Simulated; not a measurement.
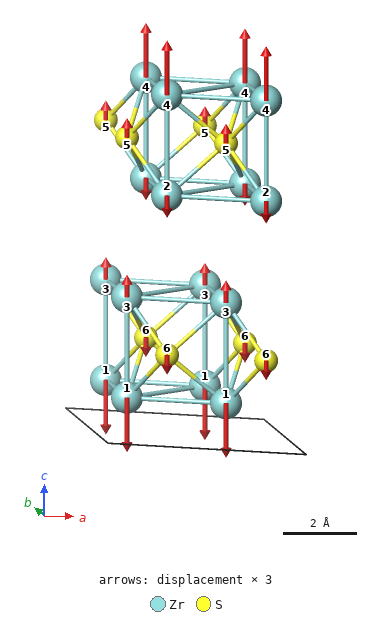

A relaxation of crystalline Zr$_{2}$S (a generated structure, set up in P-3m1) (coarse preliminary run). The starting structure is drawn; red arrows show the displacements (the part carried along by the change of the cell is left out), 3 times their true length.

The picture is a ball-and-stick view of the 2 × 2 repeat of the cell, outlined in the plane, without the vacuum, seen slightly off an axis.

Theory: DFT PBE, scalar-relativistic, plane waves, PAW. Settings: plane-wave cutoff 420 eV; k-point mesh 6 × 6 × 1; occupations gaussian; smearing width 0.1 eV; no spin polarisation; cell and atoms relaxed; force threshold 0.04 eV/Å; at most 70 steps.

> Atoms of which element are displaced furthest, and by how much?

Zirconium: up to 0.51 Å, against 0.18 Å for sulfur.

> What happened in the run?

The largest moves relative to the cell and the layer's centre, 0.51 Å, are those of Zr1 and Zr4. Zr1 goes along the normal (−c). By element the largest moves are Zr 0.51 Å, S 0.18 Å. In the plane the drawn cell goes a 5.752 → 6.626 Å (+15.2 %), b 5.752 → 6.626 Å (+15.2 %). Near-neighbour distances that change, for instance: Zr1–Zr3 2.817 → 3.534 Å, Zr2–S5 2.177 → 2.626 Å, Zr1–Zr1 2.876 → 3.313 Å, S5–S5 2.876 → 3.313 Å. Bond angles that change, for instance: Zr2–S5–Zr4 80.6° → 85.5°, Zr2–S5–Zr2 82.7° → 78.2°, Zr4–S5–Zr4 82.7° → 79.8°. The space group stays P-3m1 (No. 164). Over 6 accepted moves (7 points after the start) the energy falls by 2321 meV per atom. Largest force component: 13 eV/Å at the start, 0.033 eV/Å at the end. At 1 point the geometry stayed and the basis and grid were re-selected for the new cell (energy shift of 4.7 meV per atom at most each time). Cost: 32 s on 1 thread of Arm Neoverse V2 (shared host), peak memory 0.45 GiB.

Limits of the set-up: without a dispersion correction the spacing of layers or molecules that only dispersion holds together is unreliable.
